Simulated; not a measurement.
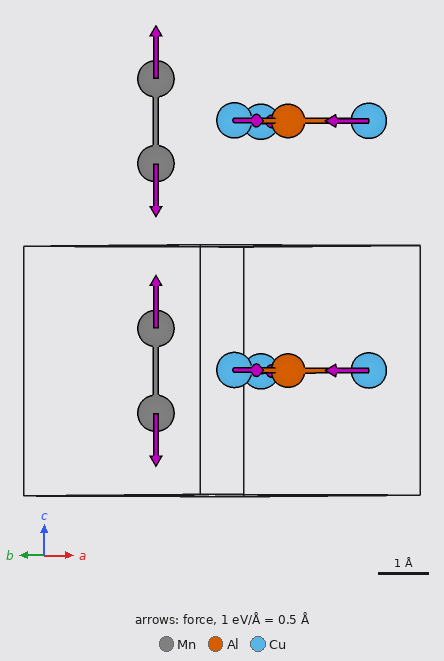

Starting geometry of a crystal of Mn₂AlCu₃ (a generated structure, set up in P-6m2) (coarse preliminary run) with the computed forces as purple arrows. A ball-and-stick model of the cell of the calculation, repeated 1 × 1 × 2 with one cell outlined, seen from a free direction.

Computed with DFT PBE, scalar-relativistic, plane waves, PAW. Set-up: plane-wave cutoff 420 eV; k-point mesh 6 × 6 × 4; occupations gaussian; smearing width 0.1 eV; collinear spin; cell and atoms relaxed; force threshold 0.04 eV/Å; at most 70 steps.

Question: Is this structure relaxed? If not, where do the atoms go?

Answer: It isn't relaxed: the largest force vector, on Mn atoms, is 2.20 eV/Å. The final displacements follow the starting forces only in part (cosine between the two patterns 0.60). The energy falls by 14.533 eV per cell of the calculation in 15 accepted moves (18 points after the start). Largest force component: 2.2 eV/Å at the start, 0.0036 eV/Å at the end. Pressure: 80.29 GPa at the start and 0.00 GPa at the end. The line search rejected the trial step at point 8 of the run, counted from 0. The SCF was repeated twice at an unchanged geometry on a basis and grid sized afresh for the cell, which shifted the energy by 0.563 eV per cell of the calculation at most. The largest moves relative to the cell, 0.39 Å, are those of Mn atoms. Largest moves by element: Mn 0.39 Å, Cu 0.04 Å. Al stays in place. The volume changes by +33.1 %, with a = b 4.720 → 6.032 Å (+27.8 %), c 5.059 → 4.124 Å (−18.5 %). Near-neighbour distances that change, for instance: Mn–Mn 3.341 → 1.953 Å, Cu–Mn 2.530 → 3.234 Å, Al–Cu 1.666 → 2.171 Å, Mn–Mn 1.718 → 2.171 Å. New near contacts form: Mn–Mn (3.34 → 1.95 Å). The space group stays P-6m2 (No. 187). The run took 3.5 min on 4 threads of Arm Neoverse V2 (shared host), peak memory 0.62 GiB.
